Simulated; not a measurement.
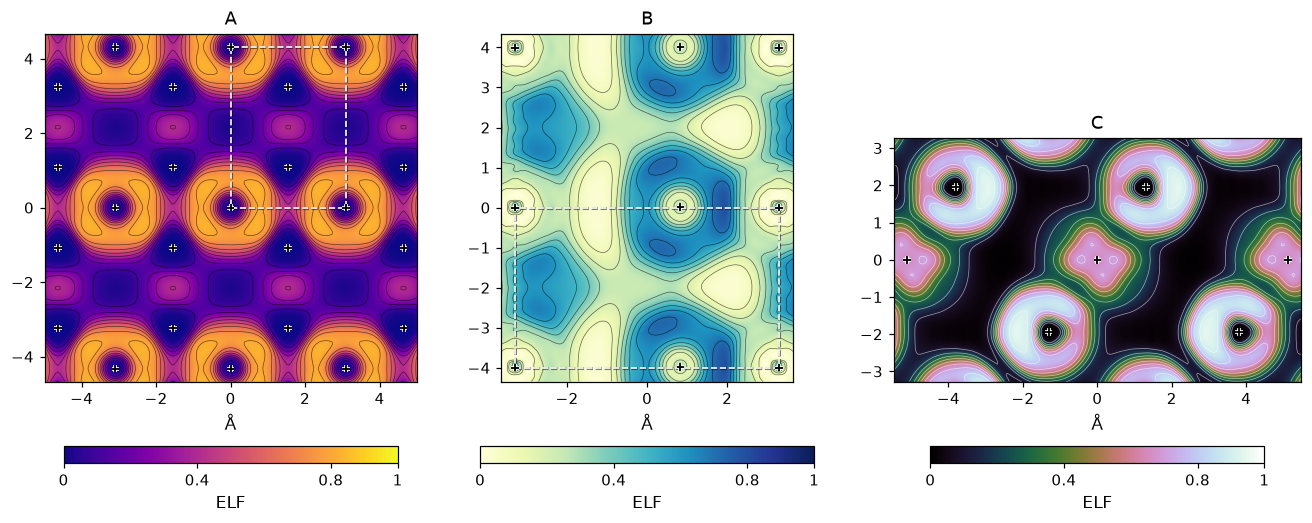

The ELF of 3 systems, each on a plane through atoms (crosses mark nuclei in the plane).

Theory: DFT, PBE, plane waves, PAW.

System 1: GaAs, the (100) plane of the conventional cell. Space group P2₁; started from the wurtzite prototype, which need not be the ambient phase; changed on purpose from its base cell (shear xy strain -2.1%); computed pressure about 3 GPa in this cell.

System 2: Be2C, the (010) plane of the conventional cell. Space group I4/mmm; started from the antifluorite prototype, which need not be the ambient phase; changed on purpose from its base cell (biaxial xy strain +1.3%); computed pressure about −4 GPa in this cell.

```
C Be
1.0
     2.18814   -2.18814    0.00000
     2.18814    2.18814    0.00000
     0.00000    0.00000    4.32097
C Be
2 4
Direct
  0.00000 0.00000 0.00000
  0.50000 0.50000 0.50000
  0.00000 0.50000 0.25000
  0.50000 0.00000 0.75000
  0.50000 0.00000 0.25000
  0.00000 0.50000 0.75000
```

System 3: PtS2, the (110) plane of the conventional cell. Space group P-3m1; started from the 1T (CdI2) bulk prototype, which need not be the ambient phase; changed on purpose from its base cell (biaxial xy strain -5.0%); computed pressure about 16 GPa in this cell.

```
Pt S
1.0
     3.37536    0.00000    0.00000
    -1.68768    2.92315    0.00000
     0.00000    0.00000    5.12271
Pt S
1 2
Cartesian
  0.0000 0.0000 0.0000
  0.0000 1.9488 1.3118
  1.6877 0.9744 3.8109
```

### Which map belongs to which system?

Panel A is system 2, Be2C: the plane holds C and Be. Be–C (1.89 Å): the ELF peaks at about 0.85 in the valence shell of C, 0.8 Å from its nucleus, and is about 0.80 at the midpoint. Panel B is system 1, GaAs: the plane holds Ga and As. Ga–As (2.46 Å): the ELF peaks at about 0.80 between the atoms, as expected for a covalent bond. Panel C is system 3, PtS2: the plane holds Pt and S. Pt–S (2.35 Å): the ELF peaks at about 0.85 in the valence shell of S, 0.8 Å from its nucleus, and is about 0.45 at the midpoint.

Cost: 3 timed runs behind this (PBE single point; inputs of 3 to 4 atoms) took 0.43 to 22 s of wall time each, on 4 threads (processor not recorded). Launch command: `dft run input.yaml --threads 4 --pin off --max-ram 3686MiB --backend cpu --events-out ev --progress --plain --runs-dir out`. The program was a development build.
